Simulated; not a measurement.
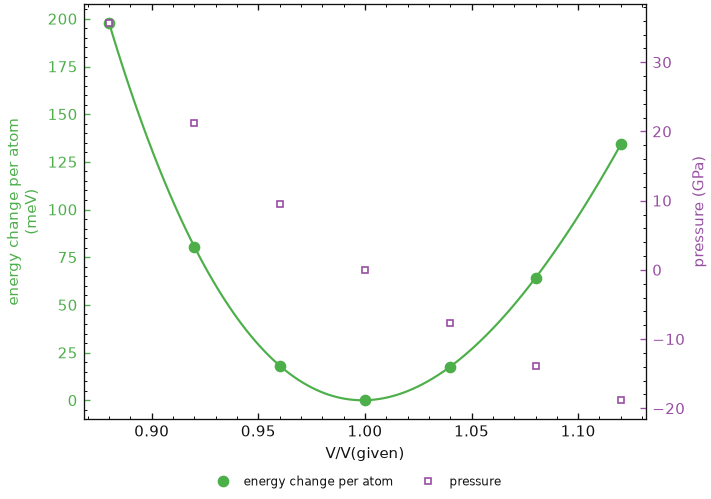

The picture above shows the energy change per atom and pressure against V/V(given) for Mo, space group P6/mmm (No. 191).

Cell as given: a = 4.738 Å, b = 4.738 Å, c = 2.592 Å, α = 90.00°, β = 90.00°, γ = 120.00°; 3 atoms.

Calculation: plane-wave DFT, scalar-relativistic PAW made under PBE with cores redone for the functional, no dispersion; the given relaxed cell is scaled uniformly, energy at zero smearing counts from the unscaled cell, pressure at the given Fermi-Dirac smearing is positive in compression. Level: BLYP, no spin polarisation.

```
       setting   value
   wave cutoff  420 eV
smearing width  0.1 eV
        k mesh  9×9×14
```

V(given) is 16.80 Å³/atom.

**Give the fitted equation-of-state parameters.**

A third-order Birch–Murnaghan fit gives V0 = 16.78 Å³/atom, B0 = 213 GPa and B′ = 4.3.

**How does the pressure vary with V/V(given)?**

It falls from 35.66 GPa at V/V(given) 0.88 to −18.84 GPa at 1.12, and changes sign near 1.00.

Timing: 7 timed runs behind this (BLYP equation of state; inputs of 3 atoms) took 2.7 to 4.4 s of wall time each (median 3.9 s), on 2 threads (processor not recorded). The program was a development build.
